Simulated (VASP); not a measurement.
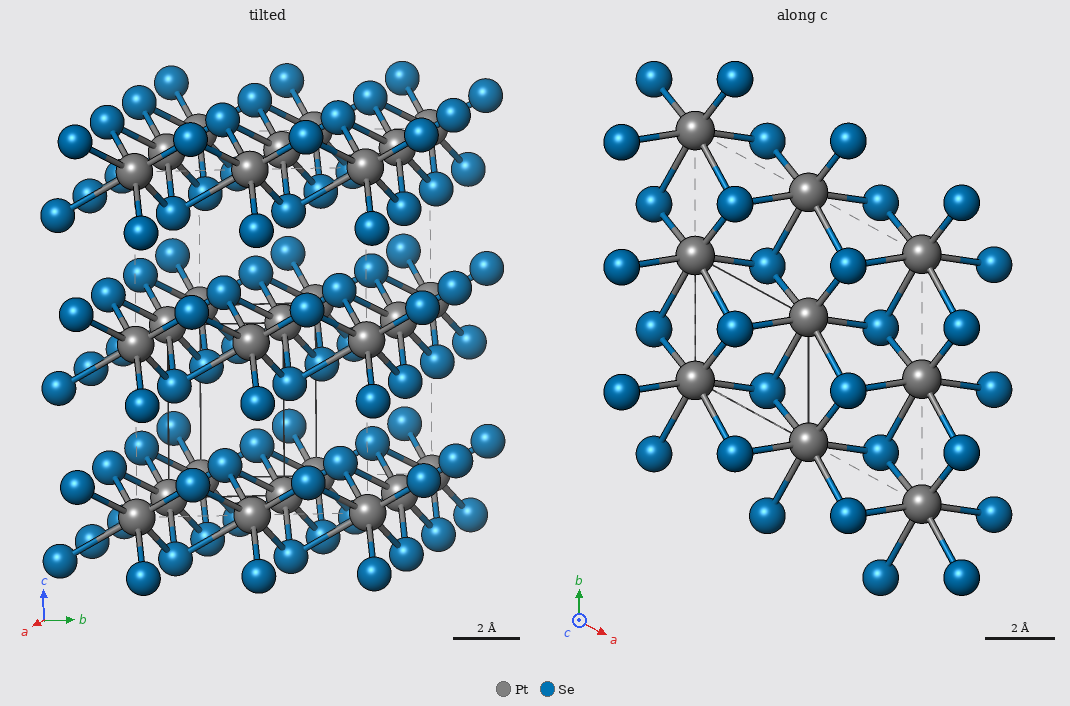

The image is a ball-and-stick drawing of a crystal, viewed slightly off an axis and along the c axis. The drawing covers 2×2×2 cells, and the solid lines enclose one unit cell. A few atoms beyond the faces are included.

PtSe₂, a = 3.75 Å, b = 3.63 Å, c = 5.38 Å, α = 91.83°, β = 88.53°, γ = 118.65°.

Electronic-structure method: VASP, DFT, PBEsol, plane waves, PAW. Parameters: a basis cut at 520 eV, the zone sampled with 6×6×4 points, Fermi-Dirac smearing of 0.02 eV.

**Predict the gap.**

A metal: bands cross the Fermi level.

**Would the cell expand or shrink if it could?**

The computed pressure is 3.5 GPa (compressed: it would expand). The stress isn't hydrostatic: its largest component is 11.2 GPa in size.

The structure comes from a structure type filled with these elements by a generator (whether the compound takes this form wasn't checked). Earlier steps of the study may have refined or changed the cell and positions. It went into a calculation with VASP.

At this level of theory the cell isn't at rest (force components up to 4.3 eV/Å), so its distances can differ from those at equilibrium, the more so the softer the solid.

Cost: the PBEsol single point behind this (3 atoms in its input) needed 31 s of wall time on one MPI rank of Intel Xeon 6975P-C. The command was `mpirun -np 1 vasp_std`. The host was shared with other jobs, which can slow a run.
